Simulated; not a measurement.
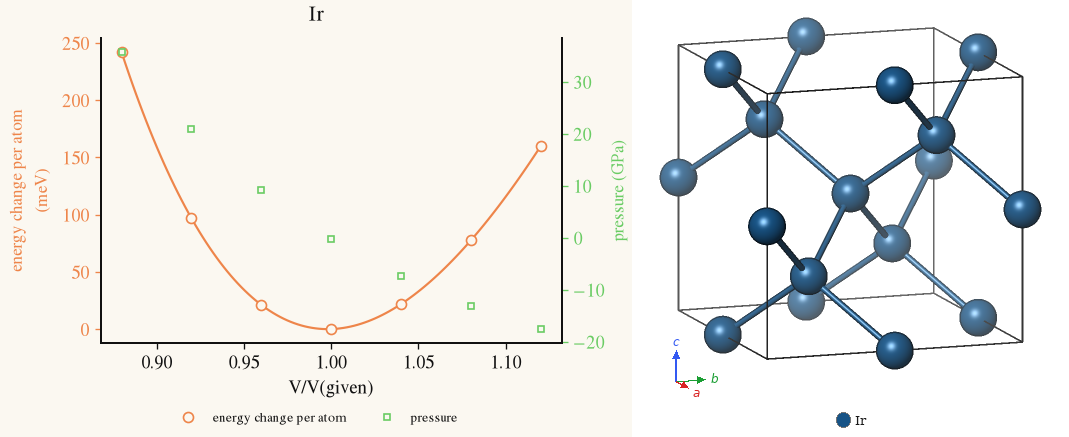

The picture above shows the energy change per atom and pressure against V/V(given) for Ir, space group Fd-3m (No. 227). The conventional cell is drawn beside the plot.

Cell as given: a = 3.895 Å, b = 3.895 Å, c = 3.895 Å, α = 60.00°, β = 60.00°, γ = 60.00°; 2 atoms.

Computed with an electronic-structure code: plane-wave DFT, scalar-relativistic PAW made under PBE with cores redone for the functional, no dispersion; the given relaxed cell is scaled uniformly, energy at zero smearing counts from the unscaled cell, pressure at the given Fermi-Dirac smearing is positive in compression. Level: PBEsol, no spin polarisation.

- wave cutoff: 420 eV
- smearing width: 0.1 eV
- k mesh: 11×11×11

V(given) is 20.89 Å³/atom.

How stiff is the solid, and where is its volume at rest?

A third-order Birch–Murnaghan fit gives V0 = 20.85 Å³/atom, B0 = 207 GPa and B′ = 4.9.

How does the pressure vary with V/V(given)?

It falls from 35.70 GPa at V/V(given) 0.88 to −17.58 GPa at 1.12, and changes sign near 1.00.

Time and hardware: 7 timed runs behind this (PBEsol equation of state; inputs of 2 atoms) needed 0.89 to 1.1 s of wall time each (median 0.98 s), on 2 threads (processor not recorded). The program was a development build.
